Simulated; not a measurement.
Run report: WSe2, geometry relaxation

The run: geometry relaxation of WSe2 (Fd-3m, 6 atoms in the cell). Method and program: DFT PBE, scalar-relativistic, plane waves, PAW, no spin polarisation.

The structure was made by swapping elements on the sites of another compound; it need not be a known phase. It belongs to a series of runs on one base structure; here: cubic Laves (C15) type (Fd-3m, No. 227).

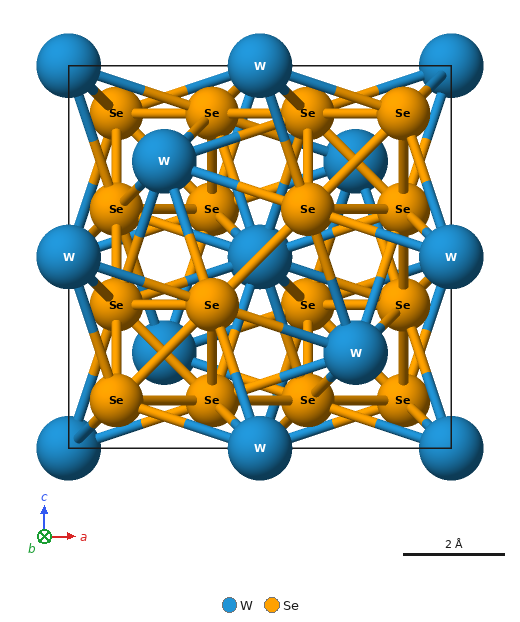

Fig. 1: The input geometry (ball-and-stick view of the cell 4 times as large as that of the calculation, set on its symmetry axes, along the b axis).

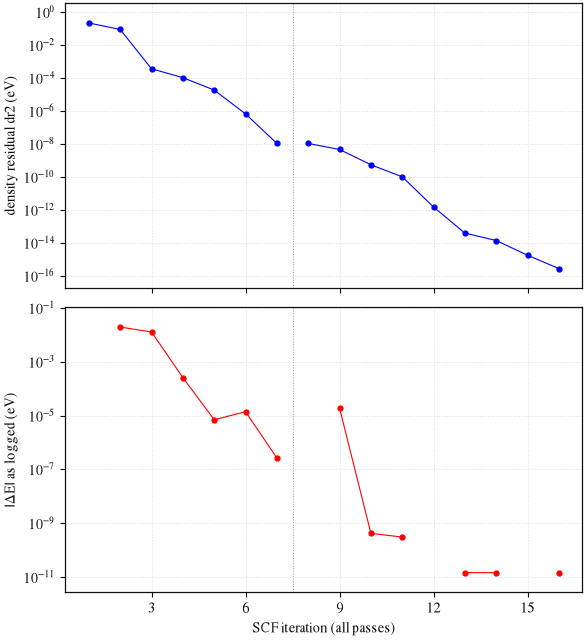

Fig. 2: Convergence of the self-consistent field: density residual dr2 and size of the energy change against the SCF iteration. The dotted lines part the SCF passes of the relaxation: geometry steps, rejected trials and re-solves on a re-selected basis. The passes take 7 and 9 iterations.

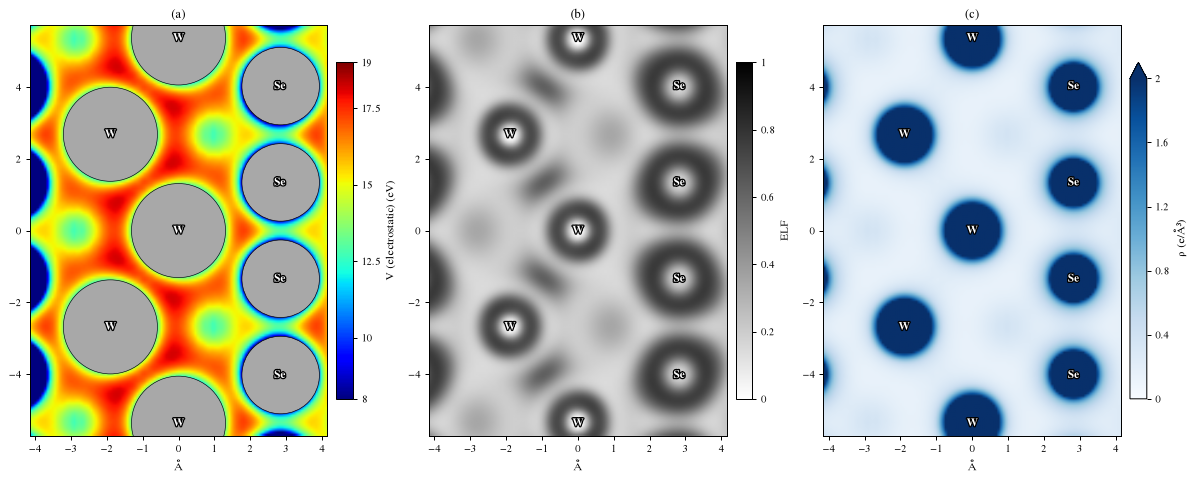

Fig. 3: (a) electrostatic potential energy of an electron; (b) electron localisation function; (c) valence charge density (pseudo) on the (101) plane of the conventional cell. Grey discs, where drawn, cover atomic cores. Se–Se (2.68 Å): the density is about 0.36 e/Å³ at the midpoint; the ELF peaks at about 0.75 between the atoms. W–Se (3.15 Å): ρ at the midpoint is about 0.19 e/Å³; the ELF is about 0.25 at the midpoint. Away from the nuclei the density in this plane falls to 0.15 e/Å³ at its lowest. The strong features right at W lie inside the PAW spheres (semicore, d or f shells) and say nothing about bonding. Outside the cores the potential energy rises away from the atoms and is highest about 1.9 Å from the nearest atoms; outside the discs it spans about 9 eV, and its zero is arbitrary. In a PAW calculation such maps are meaningful between the atoms, not at the nuclei.

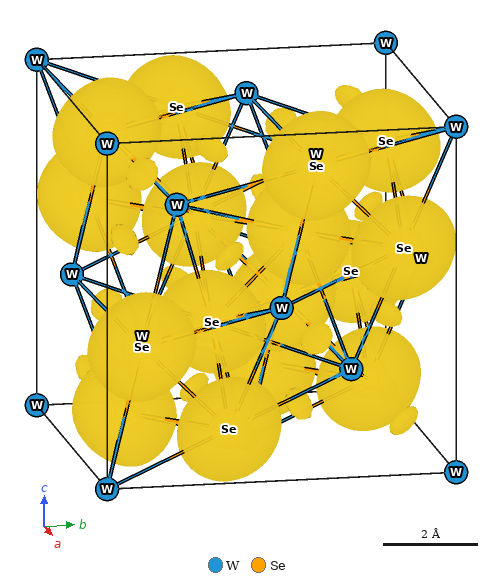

Fig. 4: Isosurface of the ELF at 0.55 (yellow), seen slightly off an axis. Only the valence region is drawn (cores and ρ < 0.01 e/Å³ removed). Sticks mark near contacts. The outline is the cell set on symmetry axes. Values along some short contacts: Se–Se (2.68 Å): the ELF peaks at about 0.75 between the atoms. W–Se (3.15 Å): the ELF is about 0.25 at the midpoint.

These pictures come from the run below.

### Input file
```yaml
crystal:
  lattice:
    - [0.0, 3.7970604179, 3.7970604179]
    - [3.7970604179, 0.0, 3.7970604179]
    - [3.7970604179, 3.7970604179, 0.0]
  atoms:
    - { symbol: W, position: [0.5, 0.5, 0.5] }
    - { symbol: W, position: [0.75, 0.75, 0.75] }
    - { symbol: Se, position: [0.125, 0.125, 0.125] }
    - { symbol: Se, position: [0.625, 0.125, 0.125] }
    - { symbol: Se, position: [0.125, 0.125, 0.625] }
    - { symbol: Se, position: [0.125, 0.625, 0.125] }
basis:
  ecutwfc: 420
kpoints:
  mp_grid: { grid: [8, 8, 8] }
hamiltonian:
  xc: pbe
scf:
  occupations: { method: gaussian, width: 0.1 }
output:
  forces: true
  stress: true
  eigenvalues: true
  write_density: true
  write_potential: true
  elf: true
  volumetric_format: npy
relax:
  adjacent_minimum: "off"
  f_tol: 0.01
  max_steps: 80
  cell: { stress_tol: 0.05 }
```

Launched with:
```bash
dft run input.yaml --threads 1 --pin off --max-ram 2560MiB --backend cpu --events-out ev --progress --plain --runs-dir out
```

### The program's output
```
Engine: dft, x86_64-unknown-linux-gnu
Pseudopotentials: kind: paw
Pseudopotential: W, paw, valence charge 14, recommended cutoff 420 eV (normal), W.paw
Pseudopotential: Se, paw, valence charge 16, recommended cutoff 420 eV (normal), Se.paw
Functional definition: PBE
  parameter kappa = 0.804
  parameter beta = 0.06672455060314922
  exchange = pbe_x(kappa = kappa, mu = beta*pi^2/3)
  correlation = pbe_c(beta = beta)
Crystal: 6 atoms, lattice volume = 109.490 Å³
Basis set: ecut = 420 eV, 2109 PW (Γ), exchange–correlation on 72×72×72 points (8 copies of the dense FFT grid, shifted against one another)
Bands: 56, of which v1, the nominal top of the filled ones, is band 46 counted from 1 (45 counted from 0)
Symmetry: 48 space group operations
Space group: Fd-3m (ITA 227), of the structure as read, at distance tolerance 4.8e-5 Å
k-points: 29 of 512
Non-local potential: W, projectors of the file, l = 0: 3, l = 1: 2, l = 2: 2, l = 3: 1
Non-local potential: Se, projectors of the file, l = 0: 2, l = 1: 2, l = 2: 3, l = 3: 1
PAW form: soft (Blöchl's): semilocal exchange-correlation on the pseudo side does not see the compensation charge
PAW one-centre angular grid: W, 590 points (default); XC on 64 Gauss nodes
PAW one-centre angular grid: Se, 590 points (default); XC on 64 Gauss nodes
Initial density: superposition of atomic densities (neutral atoms: chi_scale 0, normalization atom), corrected by the library's trained network
Initial wavefunctions: pseudopotential atomic-orbital guess
Functional: x = pbe(κ = 0.804, μ = 0.2195149727645171), c = pbe(β = 0.06672455060314922)
SCF iter   1: F=—  HF=-42635.673312 eV  |F-HF|=—  |Δ(HF+E_count)|=         —  Δρ=8.64e-3  dr2=2.18e-1  ethr=1.77e-3  ⟨swp⟩=5.7  Hψ=5904  notcnv=0
preconditioner: auto → Kerker (q_TF=auto, 2.650 Å⁻¹)  [metal: Δε(μ)=0.027 eV  Ē_g=7.613 eV  σ=0.100 eV  W_gap=0.15  n_scr=26 (ndim 8)  ℏωp=21.3 eV  f_vac=0.000  D(μ)=5.67/eV (n_scr^D=58)]
SCF iter   2: F=—  HF=-42635.653828 eV  |F-HF|=—  |Δ(HF+E_count)|=   1.95e-2  Δρ=5.43e-3  dr2=8.82e-2  ethr=2.37e-4  ⟨swp⟩=1.0  Hψ=1885  notcnv=0
SCF iter   3: F=—  HF=-42635.641053 eV  |F-HF|=—  |Δ(HF+E_count)|=   1.28e-2  Δρ=7.19e-4  dr2=3.62e-4  ethr=9.58e-5  ⟨swp⟩=2.0  Hψ=1751  notcnv=0
SCF iter   4: F=—  HF=-42635.640796 eV  |F-HF|=—  |Δ(HF+E_count)|=   2.58e-4  Δρ=4.21e-4  dr2=1.05e-4  ethr=3.93e-7  ⟨swp⟩=2.0  Hψ=2802  notcnv=0
SCF iter   5: F=—  HF=-42635.640803 eV  |F-HF|=—  |Δ(HF+E_count)|=   7.02e-6  Δρ=1.33e-4  dr2=1.85e-5  ethr=1.14e-7  ⟨swp⟩=2.0  Hψ=1678  notcnv=0
SCF iter   6: F=—  HF=-42635.640816 eV  |F-HF|=—  |Δ(HF+E_count)|=   1.39e-5  Δρ=2.31e-5  dr2=6.65e-7  ethr=2.01e-8  ⟨swp⟩=2.0  Hψ=2822  notcnv=0
SCF iter   7: F=-42635.640816 eV  HF=-42635.640816 eV  |F-HF|=3.80e-9  |Δ(HF+E_count)|=   2.66e-7  Δρ=3.11e-6  dr2=1.07e-8  ethr=1.09e-10  ⟨swp⟩=12.2  Hψ=13728  notcnv=0
SCF 1 converged in 7 iterations: F = -42635.640816 eV  dr2 = 1.07e-8
  greatest PAW one-centre occupation: 1.000 electrons in one spin orbital (limit 2), on the Se atom at site 3 (counted from 0), in its partial waves of l = 2
relax step   1: F+E_penalty+E_count = -42635.64081621 eV  Δ(F+E_penalty+E_count) = +0.000e0 eV  max|allowed force component| = 3.007e-17 eV/Å  Δτ_max = 0.0000 Å  P = +0.000 GPa  Ω = 109.490 Å³  (7 SCF iters, dr2 threshold 1.00e-7 eV, accepted)
Initial density: handed on by an earlier stage of this run
Initial wavefunctions: pseudopotential atomic-orbital guess (no wavefunctions were taken with the density)
iter 1 solved again at ethr=3.31e-8 eV; its pass at ethr=3.10e-3 eV (dr2=3.05e-5 eV) is discarded
SCF iter   1: F=—  HF=-42635.640797 eV  |F-HF|=—  |Δ(HF+E_count)|=         —  Δρ=3.11e-6  dr2=1.07e-8  ethr=3.31e-8  ⟨swp⟩=3.1  Hψ=10494  notcnv=0
preconditioner: auto → Kerker (q_TF=auto, 2.650 Å⁻¹)  [metal: Δε(μ)=0.053 eV  Ē_g=7.553 eV  σ=0.100 eV  W_gap=0.29  n_scr=26 (ndim 8)  ℏωp=21.3 eV  f_vac=0.000  D(μ)=5.59/eV (n_scr^D=58)]
SCF iter   2: F=—  HF=-42635.640816 eV  |F-HF|=—  |Δ(HF+E_count)|=   1.88e-5  Δρ=2.04e-6  dr2=4.60e-9  ethr=1.16e-11  ⟨swp⟩=2.7  Hψ=3185  notcnv=0
SCF iter   3: F=—  HF=-42635.640816 eV  |F-HF|=—  |Δ(HF+E_count)|=  4.22e-10  Δρ=4.93e-7  dr2=5.44e-10  ethr=5.01e-12  ⟨swp⟩=2.0  Hψ=2816  notcnv=0
SCF iter   4: F=—  HF=-42635.640816 eV  |F-HF|=—  |Δ(HF+E_count)|=  3.06e-10  Δρ=2.00e-7  dr2=1.01e-10  ethr=1.00e-12  ⟨swp⟩=2.1  Hψ=2310  notcnv=0
iter 5 did not close the SCF: its close was put off for the readings that it lacked (scf_convergence_deferred on its scf_iter line)
SCF iter   5: F=-42635.640816 eV  HF=-42635.640816 eV  |F-HF|=7.28e-12  |Δ(HF+E_count)|=    0.00e0  Δρ=3.28e-8  dr2=1.48e-12  ethr=1.00e-12  ⟨swp⟩=1.0  Hψ=1624  notcnv=0
iter 6 did not close the SCF: its close was put off for the readings that it lacked (scf_convergence_deferred on its scf_iter line)
SCF iter   6: F=-42635.640816 eV  HF=-42635.640816 eV  |F-HF|=1.46e-11  |Δ(HF+E_count)|=  1.46e-11  Δρ=8.54e-9  dr2=3.89e-14  ethr=1.00e-12  ⟨swp⟩=1.0  Hψ=1624  notcnv=0
iter 7 did not close the SCF: its close was put off for the readings that it lacked (scf_convergence_deferred on its scf_iter line)
SCF iter   7: F=-42635.640816 eV  HF=-42635.640816 eV  |F-HF|=1.46e-11  |Δ(HF+E_count)|=  1.46e-11  Δρ=3.57e-9  dr2=1.37e-14  ethr=1.00e-12  ⟨swp⟩=1.0  Hψ=1624  notcnv=0
iter 8 did not close the SCF: its close was put off for the readings that it lacked (scf_convergence_deferred on its scf_iter line)
SCF iter   8: F=-42635.640816 eV  HF=-42635.640816 eV  |F-HF|=0.00e0  |Δ(HF+E_count)|=    0.00e0  Δρ=1.13e-9  dr2=1.75e-15  ethr=1.00e-12  ⟨swp⟩=1.0  Hψ=1624  notcnv=0
SCF iter   9: F=-42635.640816 eV  HF=-42635.640816 eV  |F-HF|=2.18e-11  |Δ(HF+E_count)|=  1.46e-11  Δρ=5.49e-10  dr2=2.73e-16  ethr=1.00e-12  ⟨swp⟩=2.8  Hψ=4746  notcnv=0
SCF 2 converged in 9 iterations: F = -42635.640816 eV  dr2 = 2.73e-16
relax step   2: F+E_penalty+E_count = -42635.64081622 eV  Δ(F+E_penalty+E_count) = -2.052e-9 eV  max|allowed force component| = 1.773e-17 eV/Å  Δτ_max = 0.0000 Å  P = +0.000 GPa  Ω = 109.490 Å³  stress off target by 1.39e-4 GPa  SCF on the basis re-selected at this cell (its energy is not comparable with the rows above)  (9 SCF iters)
basis re-selected at this cell: Δ(F+E_penalty+E_count) = -2.052e-9 eV, ΔP = +0.000 GPa vs the last step (what re-selecting the basis moved, of the pressure what is left beyond the Pulay correction that the steps carried, after the strain that the cell walked since its last selection, with what the two solves' SCF thresholds leave and, on support functions, any second-order correction that the steps lacked; it is no measure of the basis error at this ecutwfc). This SCF's stress stands 1.39e-4 GPa from its target on what of the cell is left free (relax.cell.stress_tol is 5.00e-2 GPa) and its largest allowed force component is 1.77e-17 eV/Å (relax.f_tol is 1.00e-2 eV/Å): within both
SCF converged after 9 iterations
Free energy (F): -42635.640816 eV
Harris-Foulkes:  -42635.640816 eV  (|F-HF|=2.18e-11)
Internal energy: -42635.612874 eV  (E = F + TS)
E sigma→0 (E₀):  -42635.626845 eV
Entropy (-TS):   -0.027942 eV (-4.657 meV/atom)
Fermi energy:    15.936283 eV
--- Per-component energies (eV) ---
  E_band       = -1490.912919
  E_kinetic    = 1362.402732
  E_local      = -9617.144489  (includes V_loc(G=0)·N_el)
  E_nonlocal   = -2365.859226
  E_hartree    = 4689.751561
  E_xc         = -945.387952
  E_vxc        = -863.705718  (∫ρ·V_xc dr)
  E_paw        = -24776.232497  (= ΣΔE_a)
  E_vpaw       = 613.893243  (= ΣTr[D̂ρ^β])
  E_aug_tail   = -0.002585  (compensation charges beyond the density's cutoff)
  E_ewald      = -10983.140419
  E_smearing   = -0.027942  (= −TS)
  E_closure    = 0.000000  (closes the sum)
  Σ components = -42635.640816   (vs F -42635.640816, Δ=0.00e0)
--- Forces (eV/Å), atoms counted from 1 ---
  atom   1  W     -0.00000000    -0.00000000     0.00000000
  atom   2  W     -0.00000000    -0.00000000    -0.00000000
  atom   3  Se     0.00000000    -0.00000000    -0.00000000
  atom   4  Se     0.00000000    -0.00000000     0.00000000
  atom   5  Se     0.00000000    -0.00000000     0.00000000
  atom   6  Se     0.00000000    -0.00000000     0.00000000
  max |Σ_I F_I| component: 3.24e-17 eV/Å
--- Stress (GPa, compression-positive) ---
        0.000139      -0.000000      -0.000000
        0.000000       0.000139       0.000000
       -0.000000       0.000000       0.000139
  P = ⅓ Tr σ = 0.0001 GPa (0.001 kbar)
--- Band table (eV; the first three rows and the last of 29) ---
  k-point 0: bands = ["-58.7362", "-58.7269", "-33.4630", "-33.4489", "-33.4489", "-33.4489", "-33.4469", "-33.4469", "-33.4149", "-33.4149", "-33.4149", "-33.4059", "-33.4059", "-33.4059", "-33.4051", "-33.4051", "-33.4051", "-33.3984", "-33.3984", "-33.3901", "-33.3901", "-33.3901", "-22.9295", "-22.9295", "-22.9295", "-22.8580", "-22.8580", "-22.8580", "-2.0536", "2.9363", "2.9363", "2.9363", "6.0181", "8.5845", "8.5845", "8.5845", "9.7086", "9.7086", "12.5146", "14.6891", "14.6891", "14.6891", "16.4794", "16.4794", "17.2135", "17.2135", "17.2135", "17.2308", "17.2308", "17.2308", "17.5188", "17.5188", "17.9196", "17.9196", "17.9196", "19.1762"]
  k-point 1: bands = ["-58.7359", "-58.7272", "-33.4619", "-33.4484", "-33.4483", "-33.4483", "-33.4457", "-33.4457", "-33.4164", "-33.4150", "-33.4150", "-33.4061", "-33.4061", "-33.4060", "-33.4055", "-33.4055", "-33.4051", "-33.3985", "-33.3985", "-33.3911", "-33.3911", "-33.3901", "-22.9306", "-22.9306", "-22.9290", "-22.8587", "-22.8570", "-22.8570", "-1.9664", "2.5134", "2.9028", "2.9028", "6.4456", "8.5836", "8.7058", "8.7058", "9.8230", "9.8230", "12.9384", "14.5337", "14.5337", "14.5609", "16.1722", "16.1722", "16.4109", "16.7098", "16.7098", "17.2366", "17.2366", "17.2495", "17.3876", "17.3876", "17.8070", "18.6148", "18.6619", "18.6619"]
  k-point 2: bands = ["-58.7352", "-58.7279", "-33.4593", "-33.4477", "-33.4477", "-33.4465", "-33.4411", "-33.4411", "-33.4208", "-33.4158", "-33.4158", "-33.4086", "-33.4086", "-33.4061", "-33.4051", "-33.4046", "-33.4046", "-33.3989", "-33.3989", "-33.3936", "-33.3936", "-33.3901", "-22.9331", "-22.9331", "-22.9279", "-22.8605", "-22.8545", "-22.8545", "-1.7200", "1.6968", "2.8256", "2.8256", "7.0266", "8.9768", "8.9768", "9.0060", "10.2057", "10.2057", "13.8689", "13.9617", "13.9617", "14.0285", "15.6089", "15.6089", "15.6258", "16.3934", "16.3934", "16.7629", "16.7629", "16.8429", "17.2956", "17.5093", "17.5093", "18.2567", "18.8307", "18.8307"]
  k-point 28: bands = ["-58.7316", "-58.7316", "-33.4461", "-33.4461", "-33.4431", "-33.4431", "-33.4295", "-33.4295", "-33.4278", "-33.4278", "-33.4160", "-33.4160", "-33.4124", "-33.4124", "-33.4038", "-33.4038", "-33.4007", "-33.4007", "-33.3992", "-33.3992", "-33.3957", "-33.3957", "-22.9435", "-22.9435", "-22.8943", "-22.8943", "-22.8448", "-22.8448", "-0.3364", "-0.3364", "2.4965", "2.4965", "9.2820", "9.2820", "9.3018", "9.3018", "11.8013", "11.8013", "12.2033", "12.2033", "14.1060", "14.1060", "15.0457", "15.0457", "15.4291", "15.4291", "15.4655", "15.4655", "16.0872", "16.0872", "17.5095", "17.5095", "18.1103", "18.1103", "19.1791", "19.1791"]
--- Relaxed structure (1 steps of the walk, 1 accepted, 1 SCFs on fresh bases) ---
  F+E_penalty+E_count = -42635.64081622 eV   max|allowed force component| = 1.773e-17 eV/Å   (the final SCF, on the basis selected at the relaxed cell)
  cell:  # Å, volume = 109.4895 Å³
    - [0.0, 3.7970604179, 3.7970604179]
    - [3.7970604179, 0.0, 3.7970604179]
    - [3.7970604179, 3.7970604179, 0.0]
  atoms:
    - { symbol: W, position: [0.5, 0.5, 0.5] }
    - { symbol: W, position: [0.7500000000000001, 0.7500000000000001, 0.7500000000000001] }
    - { symbol: Se, position: [0.125, 0.125, 0.125] }
    - { symbol: Se, position: [0.625, 0.125, 0.125] }
    - { symbol: Se, position: [0.125, 0.125, 0.625] }
    - { symbol: Se, position: [0.125, 0.625, 0.125] }
```

### Trajectory as extended XYZ (Å, eV, eV/Å), 2 frames, from step=1 to step=2
```
6
Lattice="0.0000 3.7971 3.7971 3.7971 0.0000 3.7971 3.7971 3.7971 0.0000" Properties=species:S:1:pos:R:3:forces:R:3 step=1 energy=-42635.64082 pressure_GPa=0.00
W     3.7971    3.7971    3.7971    0.0000   0.0000   0.0000
W     5.6956    5.6956    5.6956    0.0000   0.0000   0.0000
Se    0.9493    0.9493    0.9493    0.0000   0.0000   0.0000
Se    0.9493    2.8478    2.8478    0.0000   0.0000   0.0000
Se    2.8478    2.8478    0.9493    0.0000   0.0000   0.0000
Se    2.8478    0.9493    2.8478    0.0000   0.0000   0.0000
6
Lattice="0.0000 3.7971 3.7971 3.7971 0.0000 3.7971 3.7971 3.7971 0.0000" Properties=species:S:1:pos:R:3:forces:R:3 step=2 energy=-42635.64082 pressure_GPa=0.00
W     3.7971    3.7971    3.7971    0.0000   0.0000   0.0000
W     5.6956    5.6956    5.6956    0.0000   0.0000   0.0000
Se    0.9493    0.9493    0.9493    0.0000   0.0000   0.0000
Se    0.9493    2.8478    2.8478    0.0000   0.0000   0.0000
Se    2.8478    2.8478    0.9493    0.0000   0.0000   0.0000
Se    2.8478    0.9493    2.8478    0.0000   0.0000   0.0000
```

### Summary

| quantity | value |
| --- | --- |
| outcome | converged |
| space group (tolerance 0.01 Å) | Fd-3m (227) |
| electrons treated | 92 |
| free energy | −42635.6408 eV |
| Fermi energy | 15.936 eV |
| gap on the k-point mesh | none (metallic) |
| pressure | 0.00 GPa |
| final volume | 109.49 Å³ |
| largest force (length of the vector) at the end | under 0.001 eV/Å |
| final cell | a = 5.370 Å, b = 5.370 Å, c = 5.370 Å, α = 60.00°, β = 60.00°, γ = 60.00° |
| hardware | 1 thread of Intel Xeon (Sapphire Rapids), 192 GiB of memory available, shared host |
| wall time | 23 s |
| peak memory | 0.5 GiB |

Spin–orbit coupling is left out, which matters for W.
